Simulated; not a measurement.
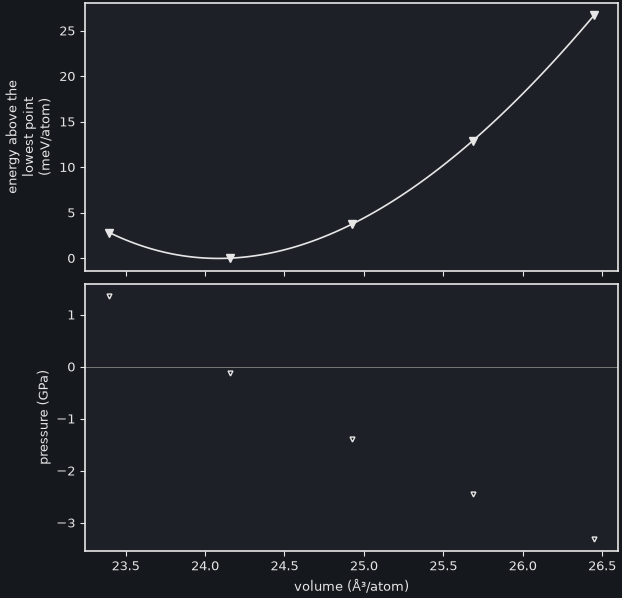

The picture above shows the energy above the lowest point and pressure against volume for Ga, space group Fd-3m (No. 227) (one of a set of cubic test structures, which need not be the stable phase).

How it was computed, with a development build: equation of state of a cubic crystal from periodic Kohn-Sham density functional theory without spin, third-order Birch-Murnaghan fit to the free energies; pressure of the converged LAPW basis. Level: r2SCAN.

- structure type: diamond
- atoms in cell: 2
- space group number: 227
- lattice centring: face-centred primitive
- k mesh: 10×10×10
- occupation method: Fermi–Dirac
- occupation width: 0.1 eV
- datasets: all-electron LAPW
- density tolerance: 1e−09 eV
- bands: 26
- dirac inner shells: no
- nucleus: point
- search for lower states: default

**Give the fitted equation-of-state parameters.**

A third-order Birch–Murnaghan fit gives V0 = 24.09 Å³/atom, B0 = 43.9 GPa and B′ = 4.6.

**What does the pressure do across the range?**

It falls from 1.361 GPa at volume 23.40 Å³/atom to −3.311 GPa at 26.45 Å³/atom, and changes sign near 24.09 Å³/atom.

Limits of the calculation: cubic model structure, not the ambient form.
